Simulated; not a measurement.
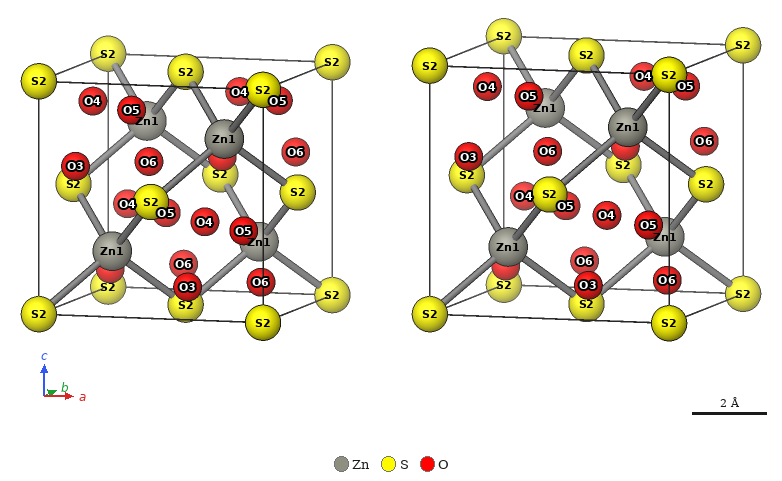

Two geometries of solid ZnSO4 (a generated structure, set up in F-43m) (coarse preliminary run), drawn at one scale. One is the start of a relaxation, the other its converged end. Style: ball-and-stick. Shown: the conventional cell (4 times the calculation's cell), slightly off an axis. Lengths and directions refer to the drawn axes.

Method: DFT PBE, scalar-relativistic, plane waves, PAW. Set-up: plane-wave cutoff 420 eV; k-point mesh 4 × 4 × 4; occupations gaussian; smearing width 0.1 eV; collinear spin; cell and atoms relaxed; force threshold 0.04 eV/Å; at most 70 steps.

> Which geometry has the lower energy?

The left one is the relaxed one. Over 5 accepted moves (7 points after the start) the energy falls by 65.9 meV per atom. The largest force component goes from 0.054 to 0.0019 eV/Å. Pressure: −4.45 GPa at the start and 0.00 GPa at the end. The SCF was repeated twice at an unchanged geometry on a basis and grid sized afresh for the cell, which shifted the energy by 4.2 meV per atom at most. The largest moves relative to the cell, 0.009 Å, are those of O3, O4, O5 and O6. O6 goes along [−1 −1 1]. Zn and S stay in place. The drawn cell changes as follows: a = b = c 6.794 → 6.366 Å (−6.3 %); the volume changes by −17.7 %. Near-neighbour distances that change, for instance: Zn1–S2 2.942 → 2.757 Å. The space group stays F-43m (No. 216). The run may lie on a higher electronic state than the lowest, so the end point isn't shown to be the ground-state structure.

Timing: the PBE cell relaxation behind this (6 atoms in its input) took 81 s of wall time on one thread of Arm Neoverse V2, with a peak memory of 0.38 GiB. Command: `dft run input.yaml --threads 1 --pin off --max-ram 2560MiB --backend cpu --events-out ev --progress --plain --runs-dir out`. The host was shared with other jobs. The program was a development build.
